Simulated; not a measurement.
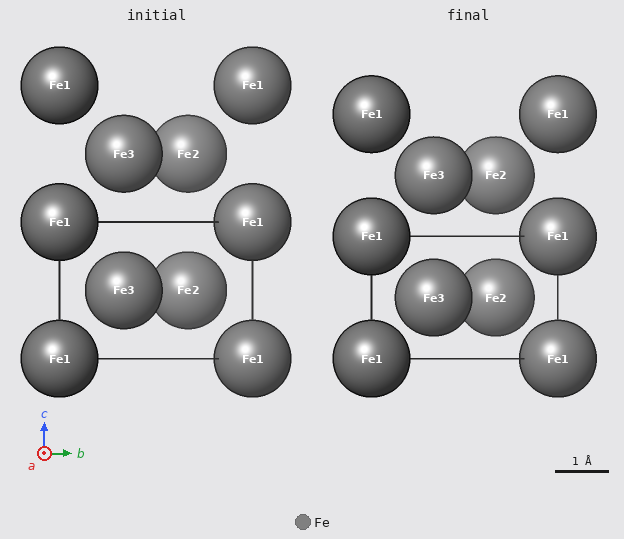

The structure of crystalline Fe (built on the omega_191 type) (coarse preliminary run) before (left) and after (right) a relaxation, at one scale.

Style: spheres-only. Shown: the cell of the calculation, repeated 1 × 1 × 2 with one cell outlined, along the a axis.

Case: omega type (P6/mmm, No. 191).

Computed with an electronic-structure code, DFT PBEsol, scalar-relativistic, plane waves, PAW.

Input file:
```yaml
crystal:
  lattice:
    - [4.2550579377, 0.0, 0.0]
    - [-2.1275289688, 3.6849882686, 0.0]
    - [0.0, 0.0, 2.6085355183]
  atoms:
    - { symbol: Fe, position: [0.0, 0.0, 0.0], spin: 3.1 }
    - { symbol: Fe, position: [0.3333333333, 0.6666666667, 0.5], spin: 3.0 }
    - { symbol: Fe, position: [0.6666666667, 0.3333333333, 0.5], spin: 3.0 }
basis:
  ecutwfc: 420
kpoints:
  mp_grid: { grid: [6, 6, 6] }
hamiltonian:
  xc: pbesol
scf:
  occupations: { method: gaussian, width: 0.1 }
  lower_state_search: "off"
output:
  forces: true
  stress: true
  eigenvalues: true
  populations: true
magnetization:
  spin_polarized: true
relax:
  adjacent_minimum: "off"
  f_tol: 0.04
  max_steps: 70
  cell: { stress_tol: 0.4 }
```

### What changed between the two?

Over 5 accepted moves (6 points after the start) the energy falls by 219 meV per atom. All forces vanish by symmetry, so only the cell relaxes. Pressure: −19.95 GPa at the start and 0.04 GPa at the end. The SCF was repeated once at an unchanged geometry on a basis and grid sized afresh for the cell, which shifted the energy by 1.2 meV per atom at most. No atom moves by more than 0.005 Å relative to the cell. The drawn cell changes as follows: a = b 4.255 → 4.110 Å (−3.4 %), c 2.609 → 2.334 Å (−10.5 %); the volume changes by −16.5 %. Near-neighbour distances that change, for instance: Fe1–Fe1 2.609 → 2.334 Å, Fe2–Fe3 2.457 → 2.373 Å. The space group stays P6/mmm (No. 191).

Limits of the set-up: the k-point mesh may be coarse for a cell with partly filled bands.

The PBEsol cell relaxation behind this (3 atoms in its input) needed 45 s (wall time) on one thread (processor not recorded). The program was a development build.
